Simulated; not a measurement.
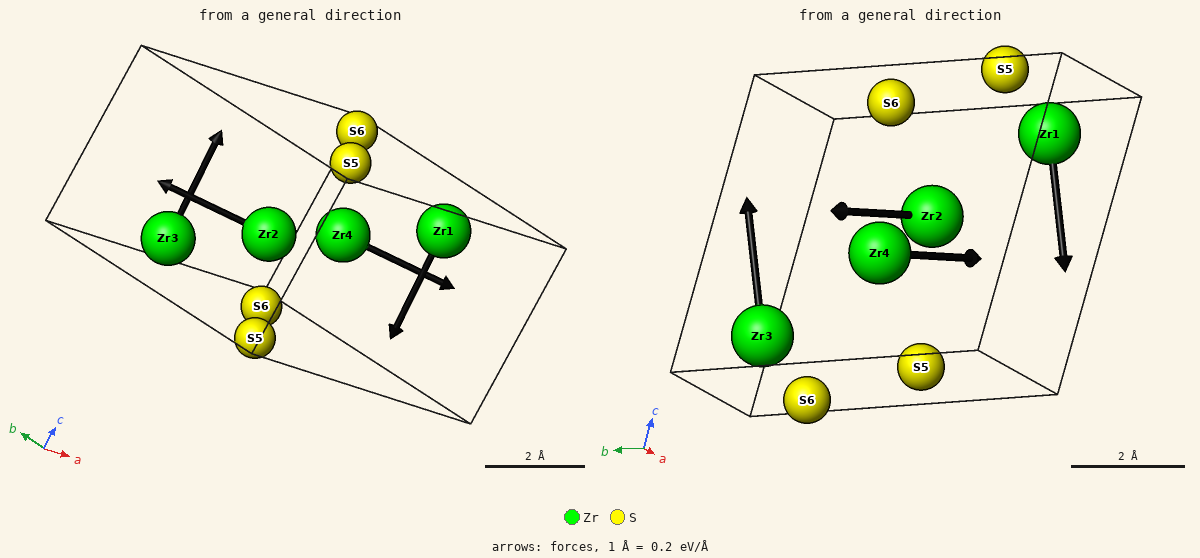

This spheres-only model is shown from two general directions. The simulation cell is outlined; an atom on or near a face, edge or corner is repeated at each equivalent position. The arrows are the computed forces on the atoms.

System: Zr$_{2}$S. All computed values are from DFT, PAW plane waves, r2SCAN. Settings: wavefunction cutoff 500 eV, an 8×8×8 mesh of k-points, Gaussian smearing of 0.22 eV, no spin polarisation.

Do the forces show a relaxed structure?

No. The atoms still feel forces of up to about 0.4 eV/Å, far above a usual threshold of 0.01 to 0.03 eV/Å.

Find the atom with the largest force.

All Zr atoms, about 0.4 eV/Å.

The geometry is that of a generated cell, made by putting these elements into a known structure type (the compound may or may not exist in this form), without relaxation. The program was used for an electronic-structure calculation on it.

Cost: the run behind this (6 atoms in its input) needed 64 s on one thread of Intel Xeon Platinum 8488C (Sapphire Rapids). The host was shared, and the program was a development build.
